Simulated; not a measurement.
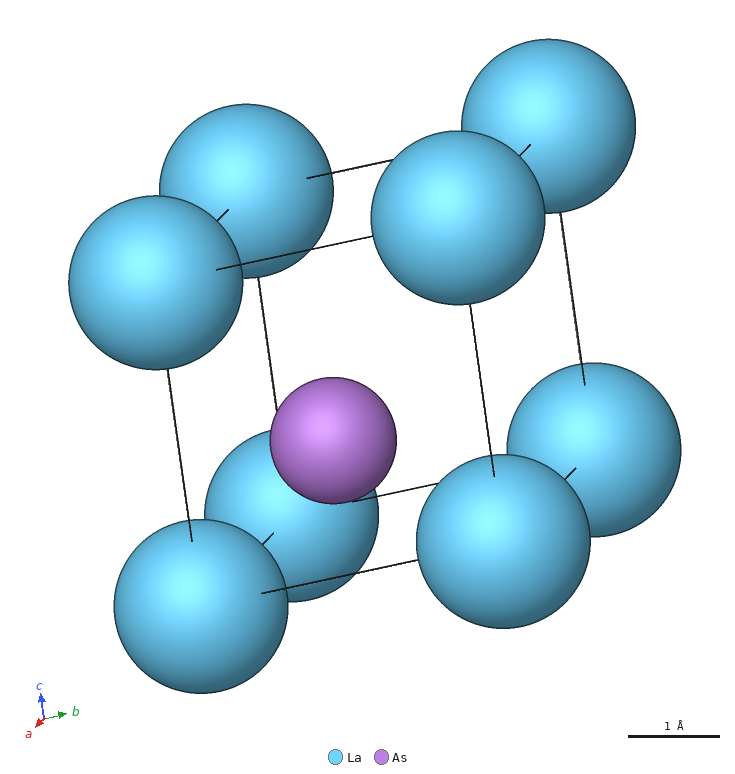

A spheres-only picture of a crystal structure, seen slightly off an axis. Thin lines show the simulation cell, with boundary atoms drawn in all their periodic places.

Here is the input:
```yaml
crystal:
  lattice:
    - [0.0, 3.4001315603, 3.4001315603]
    - [3.4378730206, 0.0, 3.4001315603]
    - [3.4378730206, 3.4001315603, 0.0]
  atoms:
    - { symbol: La, position: [0.0, 0.0, 0.0] }
    - { symbol: As, position: [0.25, 0.25, 0.25] }
kpoints:
  mp_grid: { grid: [4, 4, 4] }
  band_path:
    path:
      - [0.0, 0.0, 0.0]
      - [-0.5, -0.5, 0.0]
      - [-0.375, -0.375, 0.25]
      - [-0.375, 0.0, 0.375]
      - [0.0, 0.0, 0.5]
      - [-0.5, -0.25, 0.25]
    npoints: 1
hamiltonian:
  xc: hse06
scf:
  occupations: { method: fixed }
  n_extra_bands: 4
output:
  forces: true
  stress: true
  eigenvalues: true
```

Electronic-structure method: DFT, HSE06, plane waves, PAW. Parameters: plane-wave cutoff 420 eV, a 4×4×4 k-point grid, no spin polarisation.

What does the calculation say: metal or gapped?

Answer. A semiconductor at this level, with a gap of 2.00 eV, direct.

What is the pressure at this volume?

Answer. The computed pressure is -0.6 GPa (stretched: it would shrink).

The cell started as a structure type filled with these elements by a generator (whether the compound takes this form wasn't checked). The cell was then strained or its atoms displaced on purpose. A calculation with the program used it as input.

The HSE06 single point behind this (2 atoms in its input) took 80 s of wall time on 4 threads (processor not recorded). The program was a development build.
